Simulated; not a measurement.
System: Li3P, space group Fm-3m (No. 225), 4 atoms in the primitive cell, relaxed with r2SCAN; cubic a = 5.931 Å. Starting point: PBE, built-in PAW set, no spin polarisation, no spin-orbit coupling, 4×4×4 k mesh, 420 eV cutoff, fixed occupations. Many-body step: G0W0 with empty bands 386, screening cutoff 220 eV and frequency treatment contour deformation.

In PBE the smallest gap over these k points is 1.50 eV, with direct gaps of 3.28 eV at Γ, 3.59 eV at L and 3.64 eV at X.

**What does G0W0 give?**

Over the k points that were corrected, the smallest gap goes from 1.50 eV in PBE (Γ to X) to 2.37 eV in G0W0 (Γ to X), a change of +0.87 eV (+58 %). Counted from the valence top, the lowest empty level moves by +0.96 eV at Γ, +0.95 eV at L and +0.87 eV at X; over the 6 points that were corrected the shifts run from +0.87 to +0.97 eV: a spread of 0.10 eV on a mean of 0.94 eV, so one scissor shift describes this level well. Only two empty levels a point were corrected, so a higher one could drop under them. Down to 2.8 eV under the top, the filled levels keep their depth under the top to within 0.06 eV.

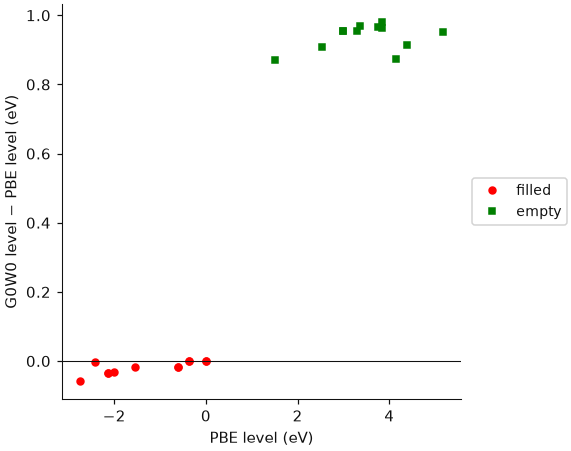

Change of each level from PBE to G0W0 against its PBE energy, both sets counted from their own valence top.

| k point | PBE direct gap (eV) | G0W0 direct gap (eV) |
| --- | --- | --- |
| Γ | 3.28 | 4.24 |
| L | 3.59 | 4.56 |
| X | 3.64 | 4.54 |

The k mesh is coarse (spacing up to 0.46 Å⁻¹), so the values aren't converged. The cell was built by a generator and needn't be a form met in nature. Bands, cutoffs and mesh are finite, so these values aren't at the basis limit.

Run time: the run behind this (4 atoms in its input) took 91 s of wall time on 2 threads of Arm Neoverse V1, with a peak memory of 0.58 GiB. Command: `dft run input.yaml --threads 2 --pin off --max-ram 2211MiB --backend cpu --events-out ev --progress --plain --runs-dir out`. The host was shared, and the program was a development build.
